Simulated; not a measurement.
ScAlN2: single-point calculation (part 1 of 2)

System: ScAlN2 (8 atoms in the cell).
Method: DFT, PBE0, plane waves, PAW, no spin polarisation.

The structure was built on a prototype by a generator; it need not be a known phase. The geometry comes from this level: r2SCAN. Figures and captions count atoms from 1; the log counts them from 0 in places.

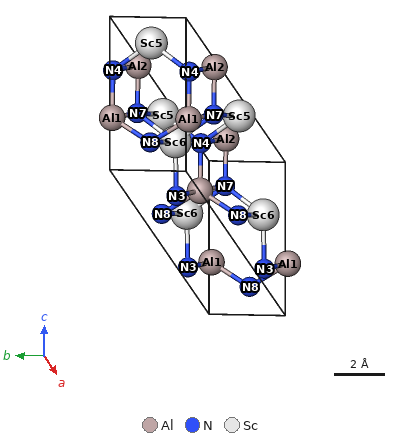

Figure 1. The structure (ball-and-stick view of the cell 2 times as large as that of the calculation, set on its symmetry axes, seen at an oblique angle; atoms are numbered from 1 in the order of the input). An atom can appear more than once, as a periodic image.

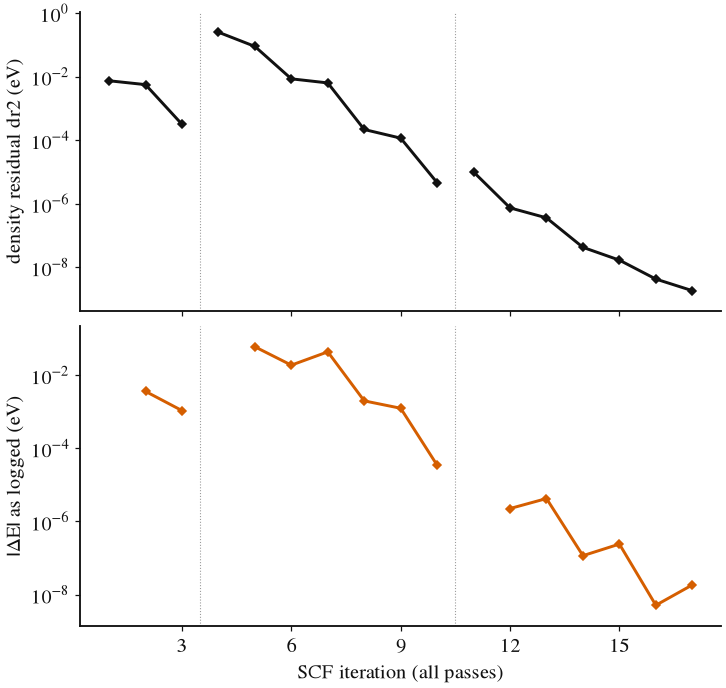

Figure 2. Convergence of the self-consistent field: density residual dr2 and size of the energy change against the SCF iteration. The run starts with a semilocal functional; after that each stretch between dotted lines is one SCF of the hybrid functional between two exact rebuilds of the exchange operator by the outer loop. Early passes are stopped at a loose threshold. The passes take 3, 7 and 7 iterations.

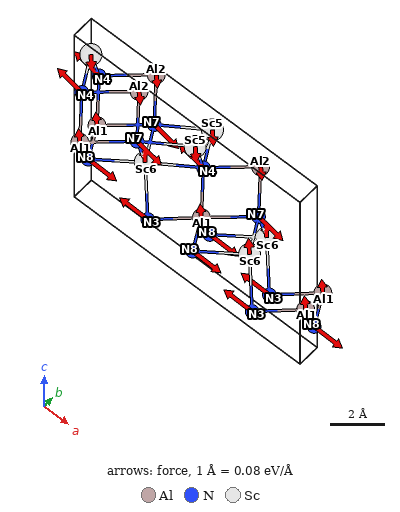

Figure 3. Forces on the atoms as red arrows (ball-and-stick view of the cell 2 times as large as that of the calculation, set on its symmetry axes, seen slightly off an axis; atoms are numbered from 1 in the order of the input). The largest act on all 4 N atoms (0.11 eV/Å); Sc5, Sc6 (0.05 eV/Å); Al1, Al2 (0.04 eV/Å). The geometry is not a stationary point of this energy.

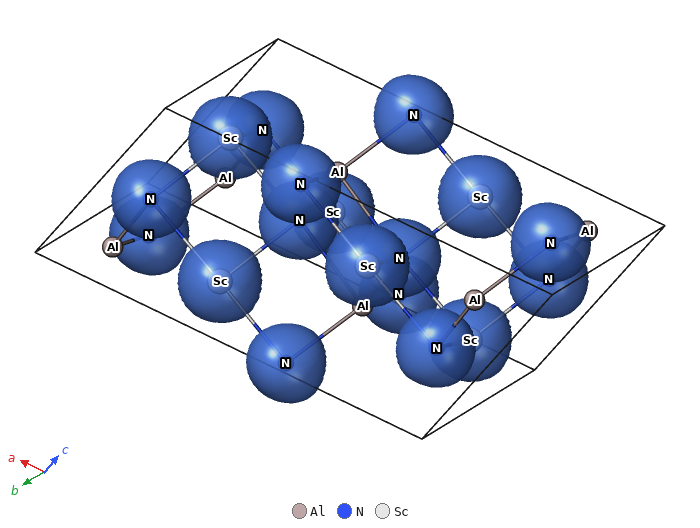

Figure 4. Isosurface of the valence pseudo-density at 0.8 e/Å³ (blue), seen at an oblique angle. Sticks mark near contacts. The outline is the cell set on symmetry axes. At this value the density breaks into separate islands; it holds about 65 % of the electrons treated as valence (semicore included). It is pinched off along the Al–N (1.91 Å), Sc–N (2.07 Å), Al–N (1.98 Å) and Al–N (2.05 Å) contacts. On the grid the lowest density along these lines, outside the cores, is 0.53 e/Å³ (Al–N, 1.91 Å), 0.61 e/Å³ (Sc–N, 2.07 Å), 0.48 e/Å³ (Al–N, 1.98 Å) and 0.4 e/Å³ (Al–N, 2.05 Å). The fields are those of the smooth PAW valence density.

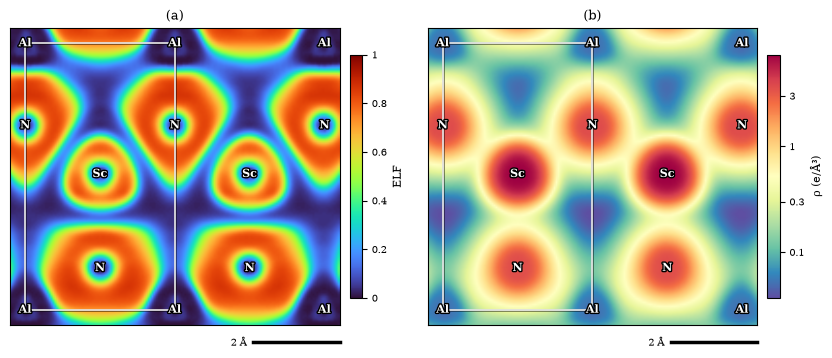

Figure 5. (a) ELF; (b) valence electron density on the (100) plane of the conventional cell. Atoms in the plane: Al, N and Sc. Al–N (1.91 Å): the density is about 0.65 e/Å³ at the midpoint; the ELF is about 0.85 at the midpoint. Sc–N (2.07 Å): ρ is about 0.61 e/Å³ halfway; the ELF is about 0.25 at the midpoint. Al–N (1.98 Å): the density is about 0.57 e/Å³ at the midpoint; the ELF is about 0.85 at the midpoint. Sc–N (2.18 Å): the density is about 0.47 e/Å³ at the midpoint; the ELF is about 0.20 at the midpoint. Away from the nuclei the density in this plane falls to 0.04 e/Å³ at its lowest. The strong features right at Sc lie inside the PAW spheres (semicore, d or f shells) and say nothing about bonding.

The input and output of the run follow.

Input:
```yaml
crystal:
  lattice:
    - [5.2346644397, -1.7332777193, -0.689289083]
    - [5.2346644397, 1.7332777193, -0.689289083]
    - [-2.8702082596, 0.0, 5.4644396375]
  atoms:
    - { symbol: Al, position: [1.0251107459, 1.0251107459, 0.3630880638] }
    - { symbol: Al, position: [0.2873902052, 0.2873902052, 0.9494116492] }
    - { symbol: "N", position: [0.7879542423, 0.7879542423, 0.1058872759] }
    - { symbol: "N", position: [0.0341100032, 0.0341100032, 0.6810505216] }
    - { symbol: Sc, position: [0.5360040306, 0.5360040306, 0.8653755144] }
    - { symbol: Sc, position: [0.7764981492, 0.7764981492, 0.4471274197] }
    - { symbol: "N", position: [0.2783875342, 0.2783875342, 0.6314478842] }
    - { symbol: "N", position: [0.5245450894, 0.5245450894, 0.2066116714] }
kpoints:
  mp_grid: { grid: [4, 4, 4] }
  band_path:
    path:
      - [0.0, 0.0, 0.0]
      - [-0.2903613292, 0.2903613292, 0.0]
      - [-0.7096386708, -0.2903613292, 0.0]
      - [-0.5, -0.5, 0.0]
      - [-0.5, -0.5, 0.5]
      - [-0.7494534705, -0.2505465295, 0.5]
      - [-0.2505465295, 0.2505465295, 0.5]
      - [0.0, 0.0, 0.5]
      - [-0.5, 0.0, 0.5]
      - [0.330729, -0.333333, 0.002604]
    npoints: 1
hamiltonian:
  xc: pbe0
scf:
  occupations: { method: fixed }
  n_extra_bands: 6
output:
  forces: true
  stress: true
  eigenvalues: true
  write_density: true
  write_potential: true
  elf: true
  volumetric_format: npy
```

Run as:
```bash
dft run input.yaml --threads 4 --pin off --max-ram 6451MiB --backend cpu --events-out ev --progress --plain --runs-dir out
```

What the program printed:
```
Warning: the atoms were moved onto the symmetric positions of the space group found under crystal.symmetry.tolerance 1.0e-5 (fractional; no operation is sought that the atoms, as they stand in a round, miss by more than twice it, and no atom is moved by as much as it), and the run uses the moved positions. Before a round's move an operation carried an atom to 2.19e-5 Å from where it should land, the largest such distance. Atom 3 (counting from 0) moved farthest, by 1.09e-5 Å; the longest move in fractions of the cell, of whichever atom, is 0.21 of the tolerance, in 1 round. To run the atoms as typed, lower crystal.symmetry.tolerance until the operations that they miss are no longer found, or set crystal.symmetry.detect: false (a key that needs symmetry detection or time reversal refuses this as the deck is read). The positions used, in the order of the run's atom list: position: [1.02511027035, 1.02511027035, 0.363088207325]; position: [0.28738972965000004, 0.28738972965000004, 0.949411792725]; position: [0.78795457645, 0.78795457645, 0.105887802275]; position: [0.034111234500000004, 0.034111234500000004, 0.681051318725]; position: [0.5360029407, 0.5360029407, 0.865374047375]; position: [0.7764970593, 0.7764970593, 0.44712595267499994]; position: [0.2783887655, 0.2783887655, 0.631448681325]; position: [0.52454542355, 0.52454542355, 0.206612197775];
Warning: output.stress: scf.convergence.dr2_threshold = 1e-7 eV (the SCF's general default) is looser than the 8e-10 eV advised for a printed stress (1e-10 eV for each atom of the cell: 8). What an SCF threshold leaves in a stress goes as its square root, and in the free energy as the threshold itself, and one threshold admits the most on a small cell: of the crystals measured, under no hybrid functional and no lock of the moments, on runs that ended without the residual-converged pass, on stresses that held no estimate of that error, the worst erred by over 100 MPa in a component at 1e-7 eV an atom and by under 5 at 1e-10. Set scf.convergence.dr2_threshold to 8e-10 eV or tighter. The threshold is an SCF's pass mark: one that does not reach it within its budget of iterations ends unconverged, or closes short of it on a stop that the run arms, and scf.convergence.dr2_threshold's page says what that costs each kind of run
Warning: output.stress: scf.exx.energy_threshold = 1e-6 eV is looser than the 8e-8 eV advised for a stress under a hybrid functional (1e-8 eV for each atom of the cell: 8). Every SCF of the exchange loop can meet its threshold on dr2 while the loop round them stops early: no threshold on dr2 bounds what that leaves in the stress. Set scf.exx.energy_threshold to 8e-8 eV or tighter. The threshold is the loop's pass mark: a loop that does not reach it within its budget of cycles ends unconverged, and scf.exx.energy_threshold's page has the law
scf.n_extra_bands = 6 over 24 filled bands (N_el = 48.0): the run solves 30 bands
Engine: dft, x86_64-unknown-linux-gnu
Pseudopotentials: kind: paw
Pseudopotential: Al, paw, valence charge 3, recommended cutoff 420 eV (normal), Al.paw
Pseudopotential: N, paw, valence charge 5, recommended cutoff 420 eV (normal), N.paw
Pseudopotential: Sc, paw, valence charge 11, recommended cutoff 420 eV (normal), Sc.paw
Functional definition: PBE0
  parameter a = 0.25
  parameter kappa = 0.804
  parameter beta = 0.06672455060314922
  exchange = (1 - a)*pbe_x(kappa = kappa, mu = beta*pi^2/3) + a*exact_x
  correlation = pbe_c(beta = beta)
davidson cushion auto → on  (no smearing: the cushion is to keep the highest requested band from converging to the state above it; pin scf.eigensolver.cushion to override)
Crystal: 8 atoms, lattice volume = 92.301 Å³
Basis set: ecut = 420 eV, 1819 PW (Γ), exchange–correlation on 80×80×90 points (8 copies of the dense FFT grid, shifted against one another)
Bands: 30, of which v1, the nominal top of the filled ones, is band 24 counted from 1 (23 counted from 0)
Symmetry: 4 space group operations
Space group: C2/m (ITA 12), of the structure as read, at distance tolerance 4.5e-5 Å
k-points: 24 of 64
Non-local potential: Al, projectors of the file, l = 0: 2, l = 1: 2, l = 2: 1
Non-local potential: N, projectors of the file, l = 0: 2, l = 1: 2, l = 2: 1
Non-local potential: Sc, projectors of the file, l = 0: 3, l = 1: 2, l = 2: 3, l = 3: 1
PAW form: soft (Blöchl's): semilocal exchange-correlation on the pseudo side does not see the compensation charge
PAW frozen core: Al, regenerated for the run's functional, and the local potential with it (the file was generated under x = pbe(κ = 0.804, μ = 0.2195149727645171), c = pbe(β = 0.06672455060314922))
PAW frozen core: N, regenerated for the run's functional, and the local potential with it (the file was generated under x = pbe(κ = 0.804, μ = 0.2195149727645171), c = pbe(β = 0.06672455060314922))
PAW frozen core: Sc, regenerated for the run's functional, and the local potential with it (the file was generated under x = pbe(κ = 0.804, μ = 0.2195149727645171), c = pbe(β = 0.06672455060314922))
PAW one-centre angular grid: Al, 110 points (default); XC on 64 Gauss nodes
PAW one-centre angular grid: N, 110 points (default); XC on 64 Gauss nodes
PAW one-centre angular grid: Sc, 590 points (default); XC on 64 Gauss nodes
Initial density: superposition of atomic densities (neutral atoms: chi_scale 0, normalization atom), corrected by the library's trained network
Initial wavefunctions: pseudopotential atomic-orbital guess
Functional: x = pbe(κ = 0.804, μ = 0.2195149727645171), c = pbe(β = 0.06672455060314922), warm-up for x = 0.75 pbe(κ = 0.804, μ = 0.2195149727645171) + 0.25 exact, c = pbe(β = 0.06672455060314922)
SCF iter   1: F=—  HF=-6894.276908 eV  |F-HF|=—  |Δ(HF+E_count)|=         —  Δρ=2.90e-3  dr2=7.41e-3  ethr=1.77e-3  ⟨swp⟩=6.0  Hψ=3363  notcnv=0
preconditioner: auto → none  [insulator: Δε(μ)=1.855 eV  Ē_g=9.386 eV  n_scr=20 (ndim 8)  ℏωp=21.9 eV  f_vac=0.000]
SCF iter   2: F=—  HF=-6894.280530 eV  |F-HF|=—  |Δ(HF+E_count)|=   3.62e-3  Δρ=2.34e-3  dr2=5.60e-3  ethr=1.54e-5  ⟨swp⟩=5.2  Hψ=2780  notcnv=0  defer=2
iter 3 solved again at ethr=6.60e-7 eV; its pass at ethr=1.17e-5 eV (dr2=3.17e-4 eV) is discarded
SCF iter   3: F=-6894.279617 eV  HF=-6894.279454 eV  |F-HF|=1.62e-4  |Δ(HF+E_count)|=   1.08e-3  Δρ=8.54e-4  dr2=3.17e-4  ethr=6.60e-7  ⟨swp⟩=3.2  Hψ=3640  notcnv=0  defer=1
SCF 1 stopped early in 3 iterations: F = -6894.279617 eV  dr2 = 3.17e-4
  greatest PAW one-centre occupation: 0.998 electrons in one spin orbital (limit 2), on the Sc atom at site 5 (counted from 0), in its partial waves of l = 0
Initial density: handed on by an earlier stage of this run
Initial wavefunctions: those handed on with the density
Functional: x = 0.75 pbe(κ = 0.804, μ = 0.2195149727645171) + 0.25 exact, c = pbe(β = 0.06672455060314922)
Frozen-core exchange: fock
```

Time and hardware: the PBE0 single point behind this (8 atoms in its input) took 4 min of wall time on 4 threads of Intel Xeon at 2.5 GHz (Skylake/Cascade Lake), with a peak memory of 2.2 GiB. The host was shared, so the time is rough. The program was a development build.
